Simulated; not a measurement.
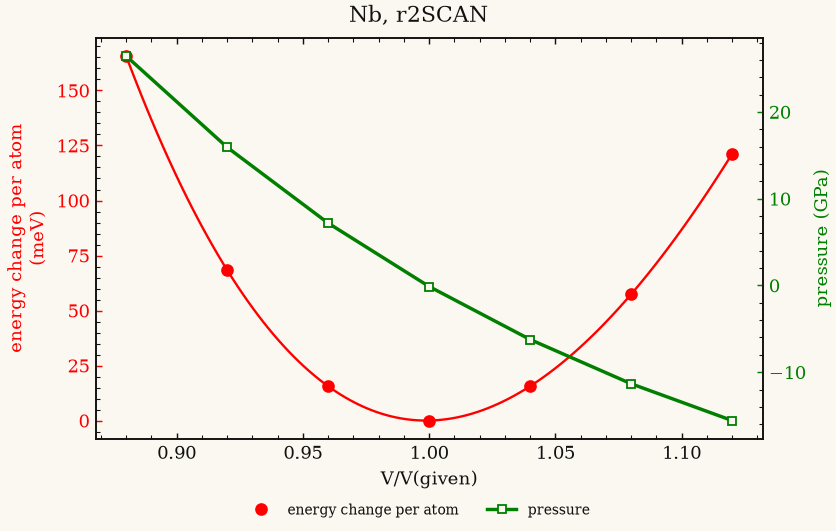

Plotted: energy change per atom and pressure against V/V(given) for Nb, space group Fm-3m (No. 225).

Structure:
```
Nb
1.0
     0.00000    2.10728    2.10728
     2.10728    0.00000    2.10728
     2.10728    2.10728    0.00000
Nb
1
Direct
  0.00000 0.00000 0.00000
```

Calculation: plane-wave DFT, scalar-relativistic PAW made under PBE with cores redone for the functional, no dispersion; the given relaxed cell is scaled uniformly, energy at zero smearing counts from the unscaled cell, pressure at the given Fermi-Dirac smearing is positive in compression. Level: r2SCAN, no spin polarisation.

wave cutoff 500 eV; smearing width 0.1 eV; k mesh 14×14×14.

V(given) is 18.72 Å³/atom.

> How stiff is the solid, and where is its volume at rest?

A third-order Birch–Murnaghan fit gives V0 = 18.69 Å³/atom, B0 = 167 GPa and B′ = 3.4.

> How does the pressure vary with V/V(given)?

It falls from 26.44 GPa at V/V(given) 0.88 to −15.58 GPa at 1.12, and changes sign near 1.00.

Cost: 7 timed runs behind this (r2SCAN equation of state) took 3.8 to 7.6 s of wall time each (median 4.6 s), on one thread of Intel Xeon Platinum 8259CL (Skylake/Cascade Lake). The hosts were shared, so the times are rough. The program was a development build.
